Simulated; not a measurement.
Band-structure calculation, with input and output: PbI₂

The run: band-structure calculation of PbI₂ (P-3m1, 3 atoms in the cell). Method and program: DFT, PBE, PAW with the program's default frozen-core files, scalar-relativistic, no spin polarisation.

It belongs to a series of runs on one base structure; here: PAW files in place of LAPW. Figures and captions count atoms from 1; the log counts them from 0 in places.

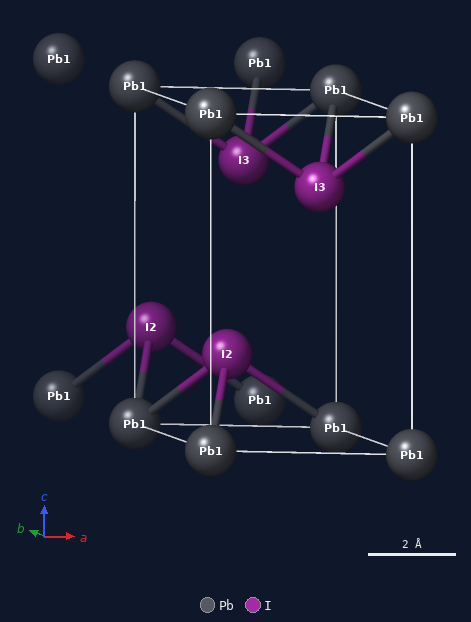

The structure (ball-and-stick view of the cell of the calculation, repeated 1 × 2 × 1, seen slightly off an axis; atoms are numbered from 1 in the order of the input).

## Results in brief

| quantity | value |
| --- | --- |
| outcome | converged |
| space group (tolerance 0.01 Å) | P-3m1 (164) |
| electrons treated | 48 |
| free energy | −26934.2517 eV |
| Fermi energy | 4.345 eV |
| gap on the k-point mesh | 2.44 eV |
| pressure | −0.01 GPa |
| field gradient V_zz (10²¹ V/m²) | Pb 2.13, I −0.99, I −0.99 |
| largest force (length of the vector) | 0.001 eV/Å |
| hardware | 1 thread of an Arm (aarch64) CPU, shared host |
| wall time | 50 s |
| peak memory | 0.62 GiB |

## Remarks

Warnings of the run: the field gradients leave out spin–orbit coupling. Spin–orbit coupling is left out, which matters for Pb.

## Input
```yaml
crystal:
  lattice:
    - [4.6772877255, 0.0, 0.0]
    - [-2.3386438628, 4.0506499911, 0.0]
    - [0.0, 0.0, 7.849638203]
  atoms:
    - { symbol: Pb, position: [0.0, 0.0, 0.0] }
    - { symbol: I, position: [0.3333333333, 0.6666666667, 0.236617703] }
    - { symbol: I, position: [0.6666666667, 0.3333333333, 0.763382297] }
kpoints:
  mp_grid: { grid: [11, 11, 6] }
  band_path:
    path:
      - [0.0, 0.0, 0.0]
      - [0.5, 0.0, 0.0]
      - [0.3333333333, 0.3333333333, 0.0]
      - [0.0, 0.0, 0.0]
      - [0.0, 0.0, 0.5]
      - [0.5, 0.0, 0.5]
      - [0.3333333333, 0.3333333333, 0.5]
      - [0.0, 0.0, 0.5]
      - [0.5, 0.0, 0.5]
    npoints: 14
scf:
  occupations: { method: fermi_dirac, width: 0.03 }
hamiltonian:
  xc: pbe
  pseudopotentials: { kind: paw }
output:
  forces: true
  stress: true
  eigenvalues: true
  efg: { contact_densities: true }
  populations: true
  bader: true
  dos: { projected: true, de: 0.2, e_range: [-14, 8] }
  write_density: true
  write_potential: true
  elf: true
  volumetric_format: npy
```

Command:
```bash
dft run input.yaml --threads 1 --pin off --max-ram 3072MiB --backend cpu --events-out ev --progress --plain --runs-dir out
```

## Output
```
I, Pb: output.efg is read without spin–orbit coupling, which moves field gradients at and beside such atoms by some per cent and up to a factor of two; PAW files take it under magnetization.noncollinear and magnetization.spin_orbit
Engine: dft, aarch64-unknown-linux-gnu
Pseudopotentials: kind: paw
Pseudopotential: Pb, paw, valence charge 14, recommended cutoff 420 eV (normal), Pb.paw
Pseudopotential: I, paw, valence charge 17, recommended cutoff 420 eV (normal), I.paw
Functional definition: PBE
  parameter kappa = 0.804
  parameter beta = 0.06672455060314922
  exchange = pbe_x(kappa = kappa, mu = beta*pi^2/3)
  correlation = pbe_c(beta = beta)
Crystal: 3 atoms, lattice volume = 148.720 Å³
Basis set: ecut = 420 eV, 2949 PW (Γ), exchange–correlation on 64×64×108 points (8 copies of the dense FFT grid, shifted against one another)
Bands: 29, of which v1, the nominal top of the filled ones, is band 24 counted from 1 (23 counted from 0)
Symmetry: 12 space group operations
Space group: P-3m1 (ITA 164), of the structure as read, at distance tolerance 5.3e-5 Å
k-points: 84 of 726
Non-local potential: Pb, projectors of the file, l = 0: 2, l = 1: 2, l = 2: 2, l = 3: 2
Non-local potential: I, projectors of the file, l = 0: 2, l = 1: 2, l = 2: 2, l = 3: 2
PAW form: soft (Blöchl's): semilocal exchange-correlation on the pseudo side does not see the compensation charge
PAW one-centre angular grid: Pb, 590 points (default); XC on 64 Gauss nodes
PAW one-centre angular grid: I, 590 points (default); XC on 64 Gauss nodes
Initial density: superposition of atomic densities (neutral atoms: chi_scale 0, normalization atom), corrected by the library's trained network
Initial wavefunctions: pseudopotential atomic-orbital guess
Functional: x = pbe(κ = 0.804, μ = 0.2195149727645171), c = pbe(β = 0.06672455060314922)
SCF iter   1: F=—  HF=-26934.253236 eV  |F-HF|=—  |Δ(HF+E_count)|=         —  Δρ=6.43e-4  dr2=5.92e-4  ethr=1.77e-3  ⟨swp⟩=9.2  Hψ=12499  notcnv=0
preconditioner: auto → Resta (q_TF=auto, 2.260 Å⁻¹)  ε∞=2.5  [insulator: Δε(μ)=2.431 eV  Ē_g=13.272 eV  σ=0.030 eV  W_gap=1.00  n_scr=34 (ndim 8)  ℏωp=16.1 eV  f_vac=0.233  D(μ)=0.00/eV (n_scr^D=0)  ε∞_Penn≈2.5]
SCF iter   2: F=—  HF=-26934.251605 eV  |F-HF|=—  |Δ(HF+E_count)|=   1.63e-3  Δρ=4.65e-4  dr2=3.17e-4  ethr=1.23e-6  ⟨swp⟩=3.1  Hψ=6185  notcnv=0  defer=84
SCF iter   3: F=—  HF=-26934.251623 eV  |F-HF|=—  |Δ(HF+E_count)|=   1.86e-5  Δρ=2.27e-4  dr2=4.78e-5  ethr=6.61e-7  ⟨swp⟩=3.0  Hψ=4368  notcnv=0  defer=84
SCF iter   4: F=—  HF=-26934.251698 eV  |F-HF|=—  |Δ(HF+E_count)|=   7.43e-5  Δρ=5.48e-5  dr2=5.20e-6  ethr=9.96e-8  ⟨swp⟩=2.0  Hψ=3596  notcnv=0  defer=84
SCF iter   5: F=—  HF=-26934.251713 eV  |F-HF|=—  |Δ(HF+E_count)|=   1.54e-5  Δρ=2.92e-5  dr2=1.46e-6  ethr=1.08e-8  ⟨swp⟩=2.0  Hψ=3108  notcnv=0  defer=84
SCF iter   6: F=-26934.251714 eV  HF=-26934.251714 eV  |F-HF|=4.58e-8  |Δ(HF+E_count)|=   6.68e-7  Δρ=4.83e-6  dr2=3.28e-8  ethr=2.08e-10  ⟨swp⟩=13.6  Hψ=19954  notcnv=0
SCF 1 converged in 6 iterations: F = -26934.251714 eV  dr2 = 3.28e-8
  greatest PAW one-centre occupation: 0.999 electrons in one spin orbital (limit 2), on the I atom at site 2 (counted from 0), in its partial waves of l = 2
```

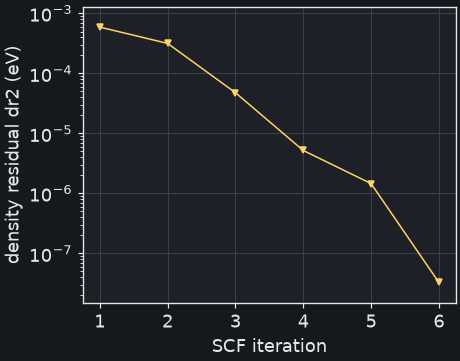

Convergence of the self-consistent field: density residual dr2 against the SCF iteration. The residual falls at every step.

```
NSCF: frozen V_eff on 113 k-points
SCF converged after 6 iterations
Free energy (F): -26934.251714 eV
Harris-Foulkes:  -26934.251714 eV  (|F-HF|=4.58e-8)
Internal energy: -26934.251714 eV  (E = F + TS)
E sigma→0 (E₀):  -26934.251714 eV
Fermi energy:    4.345178 eV
--- Per-component energies (eV) ---
  E_band       = -953.790960
  E_kinetic    = 662.258135
  E_local      = -6314.982021  (includes V_loc(G=0)·N_el)
  E_nonlocal   = 168.043946
  E_hartree    = 3040.815957
  E_xc         = -476.215817
  E_vxc        = -388.313150  (∫ρ·V_xc dr)
  E_paw        = -20034.927544  (= ΣΔE_a)
  E_vpaw       = -1162.423808  (= ΣTr[D̂ρ^β])
  E_aug_tail   = 0.000065  (compensation charges beyond the density's cutoff)
  E_ewald      = -3979.244435
  E_smearing   = -0.000000  (= −TS)
  E_closure    = 0.000000  (closes the sum)
  Σ components = -26934.251714   (vs F -26934.251714, Δ=0.00e0)
--- Forces (eV/Å), atoms counted from 1 ---
  atom   1  Pb     0.00000000     0.00000000     0.00000000
  atom   2  I     -0.00000000     0.00000000     0.00069590
  atom   3  I     -0.00000000    -0.00000000    -0.00069590
  max |Σ_I F_I| component: 6.94e-18 eV/Å
--- Stress (GPa, compression-positive) ---
       -0.013439      -0.000000       0.000000
       -0.000000      -0.013439      -0.000000
        0.000000      -0.000000       0.001862
  P = ⅓ Tr σ = -0.0083 GPa (-0.083 kbar)
--- PAW observables at the nuclei: V_zz in 10²¹ V/m², potentials from the cell's mean, atoms counted from 1 ---
  atom   1  Pb V_zz =    +2.130689   η = 0.0000   by run symmetry: allowed
            electrostatic potential = -17472.401853 V   contact ρ = 16532764.960493 e/Å³
  atom   2  I  V_zz =    -0.987358   η = 0.0000   by run symmetry: allowed
            electrostatic potential = -8885.593540 V   contact ρ = 1603933.760650 e/Å³
  atom   3  I  V_zz =    -0.987358   η = 0.0000   by run symmetry: allowed
            electrostatic potential = -8885.593540 V   contact ρ = 1603933.760650 e/Å³
--- Band table (eV; the first three rows and the last of 84) ---
  k-point 0: bands = ["-40.4476", "-40.4476", "-40.4476", "-40.4476", "-40.4450", "-40.4450", "-40.4449", "-40.4449", "-40.4435", "-40.4434", "-12.8440", "-12.8440", "-12.8380", "-12.8301", "-12.8301", "-8.5445", "-8.0279", "-3.4580", "2.3311", "2.3311", "2.4293", "2.4628", "2.5229", "2.5229", "5.6357", "6.5284", "6.5284", "9.1158", "10.7283"]
  k-point 1: bands = ["-40.4476", "-40.4476", "-40.4476", "-40.4476", "-40.4450", "-40.4450", "-40.4449", "-40.4449", "-40.4435", "-40.4434", "-12.8440", "-12.8440", "-12.8380", "-12.8301", "-12.8301", "-8.5365", "-8.0390", "-3.4470", "2.1939", "2.3228", "2.3228", "2.5336", "2.5336", "2.6974", "5.6032", "6.5160", "6.5160", "9.2659", "10.6096"]
  k-point 2: bands = ["-40.4476", "-40.4476", "-40.4476", "-40.4476", "-40.4450", "-40.4450", "-40.4449", "-40.4449", "-40.4435", "-40.4434", "-12.8440", "-12.8440", "-12.8380", "-12.8301", "-12.8301", "-8.5194", "-8.0622", "-3.4248", "2.0072", "2.3083", "2.3083", "2.5528", "2.5528", "2.8831", "5.5398", "6.4912", "6.4912", "9.6486", "10.4099"]
  k-point 83: bands = ["-40.4475", "-40.4475", "-40.4475", "-40.4475", "-40.4450", "-40.4449", "-40.4449", "-40.4449", "-40.4434", "-40.4434", "-12.8623", "-12.8538", "-12.8297", "-12.8270", "-12.8250", "-7.9364", "-7.8992", "-4.0472", "0.6979", "0.8235", "1.1307", "2.4018", "2.4558", "3.0332", "6.8377", "6.8769", "7.4342", "10.3411", "10.3998"]
--- Löwdin populations: 3 sites ---
  site symbol       q [e]
     0     Pb     13.5637
     1      I     17.1804
     2      I     17.1804
  spilling = 0.001572 (of n_electrons = 48.000000)
--- Bader charges: 3 sites ---
  site symbol  charge [e]  shift [e]
     0     Pb      0.9517     0.0000
     1      I     -0.4758     0.0000
     2      I     -0.4758     0.0000
  estimated error of the sums over rays = 3.6e-4 e
```

## File bader_charges.tsv
```
# site	symbol	x_ang	y_ang	z_ang	partial_charge_e	electrons	volume_ang3	relative_density_drop	shared_charge_e	partial_wave_shift_e
# quadrature_error_electrons = 3.6e-4
0	Pb	0.0000	0.0000	0.0000	0.95169	81.04831	28.32	-	0.95169	0.00000
1	I	0.0000	2.7004	1.8574	-0.47584	53.47584	54.15	-	-0.47584	0.00000
2	I	2.3386	1.3502	5.9923	-0.47584	53.47584	54.15	-	-0.47584	0.00000
```

## File dos.tsv
```
# E-E_F[eV]	g_bin_mean(E)[states/eV]	N(E)
# format = dft-dos/2
# fermi_ev = 4.345178
# fermi_mp_grid = 11 11 6
# fermi_mp_shift = 0 0 0
# g_bin_mean(E): the states in a bin one row spacing wide, centred on E, divided by that spacing. States that the method places at a single energy (under output.dos.method: tetrahedron, those of a tetrahedron whose four corners have one energy) are counted whole in the row whose bin holds that energy (on the edge of two bins, in the lower row). The sum of g_bin_mean over a run of rows, times the row spacing, is the number of states from half a spacing under the first of them to half a spacing over the last (a plain sum, not the trapezoid rule).
-14.000000	0.000000e0	3.000000e1
-13.800000	0.000000e0	3.000000e1
-13.600000	0.000000e0	3.000000e1
-13.400000	0.000000e0	3.000000e1
-13.200000	0.000000e0	3.000000e1
-13.000000	0.000000e0	3.000000e1
-12.800000	1.735786e0	3.012850e1
-12.600000	2.796476e0	3.059905e1
-12.400000	7.348727e0	3.135331e1
-12.200000	8.119012e0	3.400000e1
-12.000000	0.000000e0	3.400000e1
-11.800000	0.000000e0	3.400000e1
-11.600000	0.000000e0	3.400000e1
-11.400000	0.000000e0	3.400000e1
-11.200000	0.000000e0	3.400000e1
-11.000000	0.000000e0	3.400000e1
-10.800000	0.000000e0	3.400000e1
-10.600000	0.000000e0	3.400000e1
-10.400000	0.000000e0	3.400000e1
-10.200000	0.000000e0	3.400000e1
-10.000000	0.000000e0	3.400000e1
-9.800000	0.000000e0	3.400000e1
-9.600000	0.000000e0	3.400000e1
-9.400000	0.000000e0	3.400000e1
-9.200000	0.000000e0	3.400000e1
-9.000000	0.000000e0	3.400000e1
-8.800000	0.000000e0	3.400000e1
-8.600000	0.000000e0	3.400000e1
-8.400000	3.449471e0	3.400000e1
-8.200000	3.475928e0	3.510700e1
-8.000000	2.085322e0	3.560877e1
-7.800000	9.892787e-1	3.597923e1
-7.600000	0.000000e0	3.600000e1
-7.400000	0.000000e0	3.600000e1
-7.200000	0.000000e0	3.600000e1
-7.000000	0.000000e0	3.600000e1
-6.800000	0.000000e0	3.600000e1
-6.600000	0.000000e0	3.600000e1
-6.400000	0.000000e0	3.600000e1
-6.200000	0.000000e0	3.600000e1
-6.000000	0.000000e0	3.600000e1
-5.800000	0.000000e0	3.600000e1
-5.600000	0.000000e0	3.600000e1
-5.400000	0.000000e0	3.600000e1
-5.200000	0.000000e0	3.600000e1
-5.000000	0.000000e0	3.600000e1
-4.800000	0.000000e0	3.600000e1
-4.600000	0.000000e0	3.600000e1
-4.400000	0.000000e0	3.600000e1
-4.200000	0.000000e0	3.600000e1
-4.000000	2.070908e-2	3.600000e1
-3.800000	2.293672e0	3.616264e1
-3.600000	3.502429e0	3.684149e1
-3.400000	2.698461e0	3.742566e1
-3.200000	3.214189e0	3.799583e1
-3.000000	4.925611e0	3.874466e1
-2.800000	5.672324e0	3.995722e1
-2.600000	3.260948e0	4.082638e1
-2.400000	2.613707e0	4.139206e1
-2.200000	4.767875e0	4.195903e1
-2.000000	9.499079e0	4.348885e1
-1.800000	7.901555e0	4.568212e1
-1.600000	2.457500e0	4.626185e1
-1.400000	6.803858e0	4.714732e1
-1.200000	3.680832e-1	4.800000e1
-1.000000	0.000000e0	4.800000e1
-0.800000	0.000000e0	4.800000e1
-0.600000	0.000000e0	4.800000e1
-0.400000	0.000000e0	4.800000e1
-0.200000	0.000000e0	4.800000e1
0.000000	0.000000e0	4.800000e1
0.200000	0.000000e0	4.800000e1
0.400000	0.000000e0	4.800000e1
0.600000	0.000000e0	4.800000e1
0.800000	0.000000e0	4.800000e1
1.000000	0.000000e0	4.800000e1
1.200000	3.288964e-2	4.800015e1
1.400000	3.079338e-1	4.803066e1
1.600000	5.312836e-1	4.811374e1
1.800000	1.296678e0	4.827768e1
2.000000	2.691668e0	4.865792e1
2.200000	4.012301e0	4.940242e1
2.400000	4.012983e0	5.016153e1
2.600000	5.146051e0	5.098612e1
2.800000	6.265793e0	5.241915e1
3.000000	3.541397e0	5.322442e1
3.200000	2.141677e0	5.384601e1
3.400000	1.934504e-2	5.400000e1
3.600000	0.000000e0	5.400000e1
3.800000	0.000000e0	5.400000e1
4.000000	0.000000e0	5.400000e1
4.200000	0.000000e0	5.400000e1
4.400000	1.117429e-2	5.400000e1
4.600000	7.360510e-1	5.404888e1
4.800000	1.708568e0	5.430674e1
5.000000	2.143064e0	5.468853e1
5.200000	3.130333e0	5.524270e1
5.400000	1.781822e0	5.578290e1
5.600000	9.151565e-1	5.595805e1
5.800000	2.753856e0	5.633642e1
6.000000	2.837877e0	5.693859e1
6.200000	2.203125e0	5.746300e1
6.400000	1.337706e0	5.778737e1
6.600000	4.412668e-1	5.798408e1
6.800000	0.000000e0	5.800000e1
7.000000	0.000000e0	5.800000e1
7.200000	0.000000e0	5.800000e1
7.400000	0.000000e0	5.800000e1
7.600000	0.000000e0	5.800000e1
7.800000	0.000000e0	5.800000e1
8.000000	0.000000e0	5.800000e1
```

## File populations.tsv
```
# site	symbol	l	j	q
# orbitals = lowdin
# n_electrons = 48.000000
# spilling = 0.001572
0	Pb	0_6S	-	1.993640
0	Pb	1_6P	-	1.570575
0	Pb	2_5D	-	9.999512
1	I	0_5S	-	1.929634
1	I	1_5P	-	5.251277
1	I	2_4D	-	9.999500
2	I	0_5S	-	1.929634
2	I	1_5P	-	5.251277
2	I	2_4D	-	9.999500
```

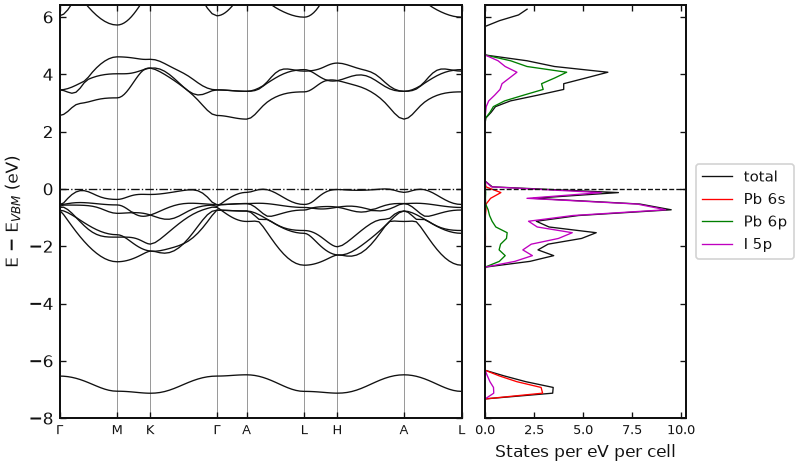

Band structure along Γ–M–K–Γ–A–L–H–A–L and density of states (projected on Löwdin-orthogonalised atomic shells), with energies from the valence-band top. There is a gap of 2.44 eV on this path, indirect, from between H and A to A.

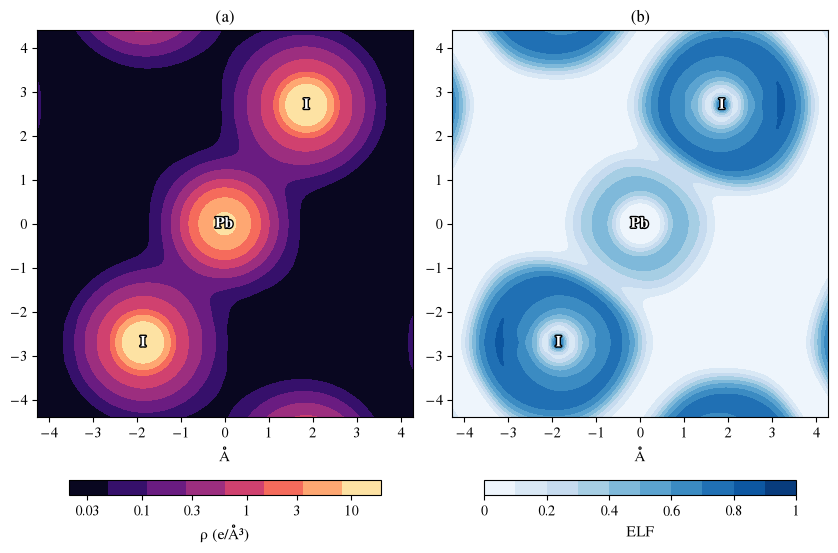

(a) valence pseudo-density; (b) electron localisation function on the (110) plane of the conventional cell. The section cuts through Pb and I sites. Pb–I (3.28 Å): ρ is about 0.19 e/Å³ halfway; the ELF peaks at about 0.75 in the valence shell of I, 1.2 Å from its nucleus, and drops to about 0.25 between the two atoms. The density dies away to nearly zero in the voids. The plotted fields are those of the smooth pseudo-waves, so they aren't physical inside the PAW spheres.

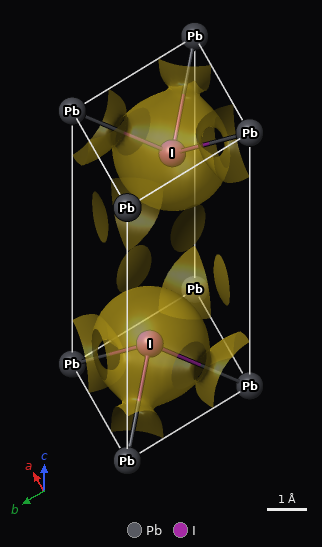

Isosurface of the valence pseudo-density at 0.15 e/Å³ (yellow), seen at an oblique angle. Sticks mark near contacts. The outline is the cell set on symmetry axes. At this value the density is joined into sheets; it holds about 90 % of the electrons treated as valence (semicore included). On the grid the lowest density along these lines, outside the cores, is 0.18 e/Å³ (Pb–I, 3.28 Å).
